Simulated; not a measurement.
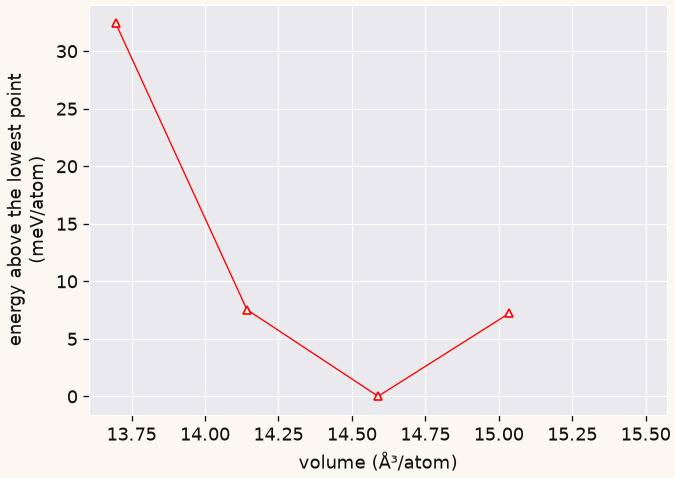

The plot gives the computed energy above the lowest point against volume for YN, space group Fm-3m (No. 225) (one of a set of cubic test structures, which need not be the stable phase).

Computed with a development build: equation of state of a cubic crystal from periodic Kohn-Sham density functional theory without spin, third-order Birch-Murnaghan fit to the free energies; pressure corrected for the finite basis. Level: HSE06.

```tsv
setting	value
structure type	rock salt
atoms in cell	2
space group number	225
lattice centring	face-centred primitive
k mesh	4×4×4
occupation method	Fermi–Dirac
occupation width	0.05 eV
wave cutoff	420 eV
datasets	soft-1 PAW
density tolerance	1e-10 eV
bands	12
density cutoff ratio	4
search for lower states	default
exchange singularity	regularized
```

The point at volume 15.48 Å³/atom is left out of the plot. What does the calculation give there?

```
volume (Å³/atom)  energy above the lowest point (meV/atom)
           15.48                                      26.9
```

Caveats: coarse k-mesh, values are not converged in k.
